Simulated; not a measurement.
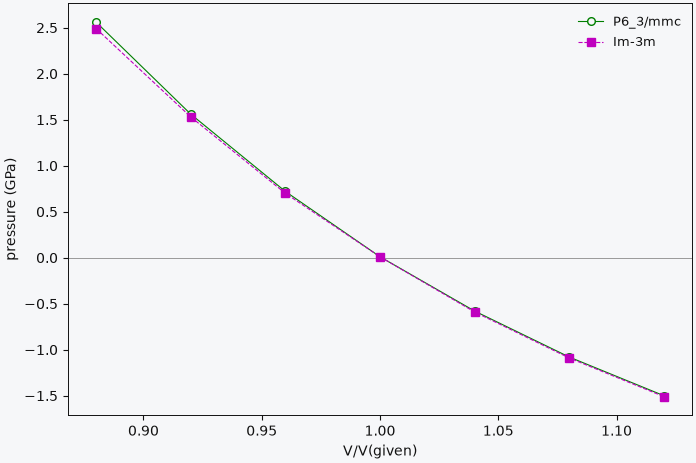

Method: plane-wave DFT, scalar-relativistic PAW made under PBE with cores redone for the functional, no dispersion; the given relaxed cell is scaled uniformly, energy at zero smearing counts from the unscaled cell, pressure at the given Fermi-Dirac smearing is positive in compression. Level: RPBE, no spin polarisation.

wave cutoff 420 eV; smearing width 0.1 eV.

Pressure against V/V(given), with one curve for each structure, for Ca.

Settings that differ: P6_3/mmc: k mesh 10×10×6; Im-3m: k mesh 11×11×11; V(given) differs: P6_3/mmc 44.69 Å³/atom, Im-3m 44.46 Å³/atom.

The fitted equilibrium volumes, smallest first, are Im-3m 44.50, P6_3/mmc 44.68 Å³/atom. The fitted bulk moduli, smallest first, are Im-3m 15.9, P6_3/mmc 16.1 GPa. For P6_3/mmc, the pressure falls from 2.56 GPa at V/V(given) 0.88 to −1.50 GPa at 1.12, and changes sign near 1.00. For Im-3m, the pressure falls from 2.49 GPa at V/V(given) 0.88 to −1.51 GPa at 1.12, and changes sign near 1.00.

Time and hardware: 14 timed runs behind this (RPBE equation of state) took 0.58 to 2.2 s of wall time each (median 0.88 s), on 2 threads of AMD EPYC 7R43 (Zen 3), where recorded. Some hosts were shared, and the program was a development build.
